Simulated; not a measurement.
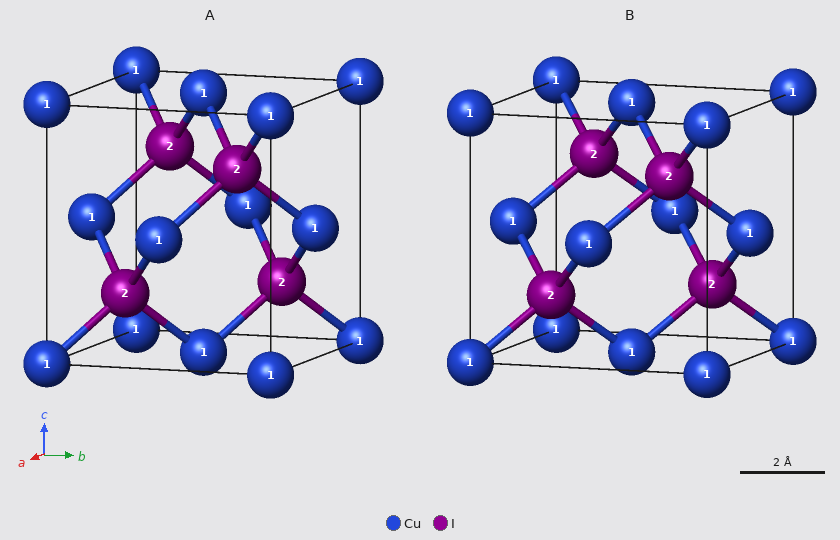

Two geometries of a crystal of CuI (built on the zincblende type) at its r2SCAN-relaxed geometry: one is the relaxed structure, the other was perturbed away from it. Style: ball-and-stick. Shown: the conventional cell (4 times the calculation's cell), slightly off an axis. Lengths and directions refer to the drawn axes.

Computed with DFT, r2SCAN, plane waves, PAW. Set-up: plane-wave cutoff 500 eV; k-point mesh 8 × 8 × 8; occupations fixed; no spin polarisation.

Which one is perturbed?

Answer. Structure A is the perturbed one. The cell is strained by −5.5 % along b and +4.0 % across it (volume +2.2 %). The atoms and the free axis were relaxed with r2SCAN under that strain, and this is a single point on that geometry. The energy rises by 10.7 meV per atom. The pressure goes from 0.0 to −1.0 GPa. The principal stresses (compression positive) are 0.0 GPa along b and −1.5 GPa across it. All forces vanish by symmetry. The band gap goes from 1.67 to 1.53 eV. Some distances before and after: Cu–I 2.608 → 2.633 Å. The space group (tolerance 0.01 Å) goes from F-43m (No. 216) to I-4m2 (No. 119).

Cost: of two timed runs behind this (r2SCAN single point; inputs of 2 atoms), the shorter took 3.2 s of wall time and the longer 5.5 s, on 4 threads of AMD EPYC 7R43 (Zen 3). Launch command: `dft run input.yaml --threads 4 --pin off --max-ram 4608MiB --backend cpu --events-out ev --progress --plain --runs-dir out`. The hosts were shared with other jobs. The program was a development build.
